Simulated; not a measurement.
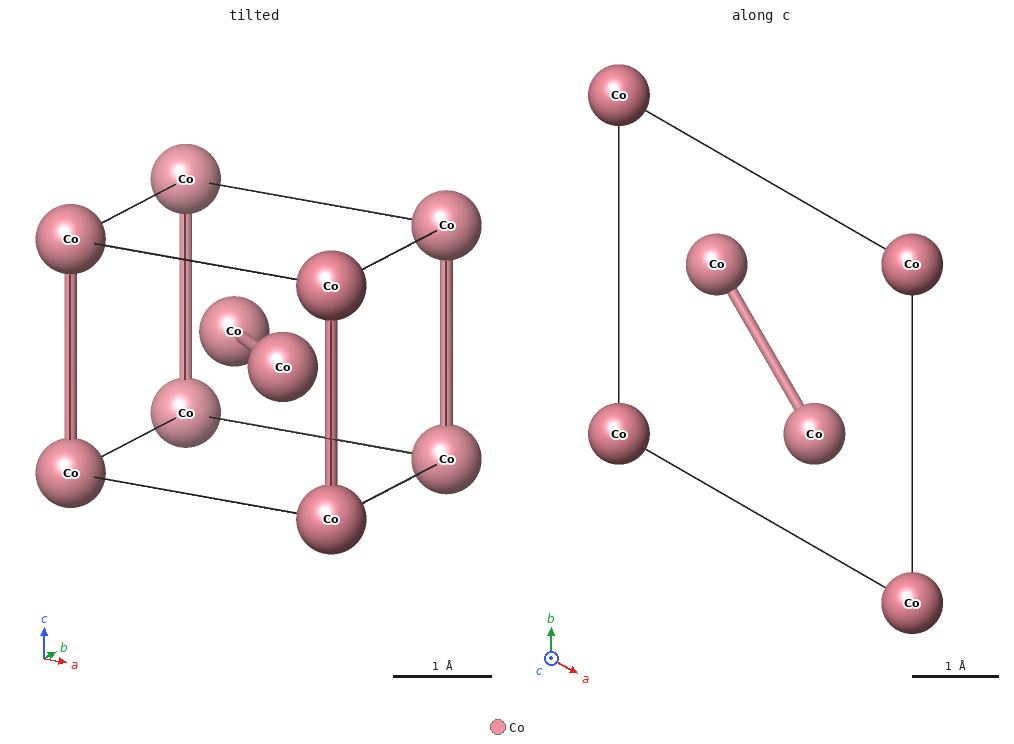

Structure drawing (ball-and-stick), viewed slightly off an axis and along the c axis. Lines trace the edges of the conventional unit cell.

The cell measures a = 3.96 Å, b = 3.96 Å, c = 2.44 Å, α = 90.00°, β = 90.00°, γ = 120.00°.

Give the number of atoms in the outlined cell.

3 (cobalt), counting shared atoms by their share.

Determine the space group.

P6/mmm (No. 191), with Co on 1a and Co on 2d.

Which prototype does it follow?

Ω phase (AlB₂-like).

Starting structure: a textbook structure type filled with this element (whether it is the usual form wasn't checked). The geometry is the end of a relaxation with DFT PBE, scalar-relativistic, plane waves, PAW.

The PBE cell relaxation behind this (3 atoms in its input) took 3.2 min on one thread (processor not recorded). The program was a development build.
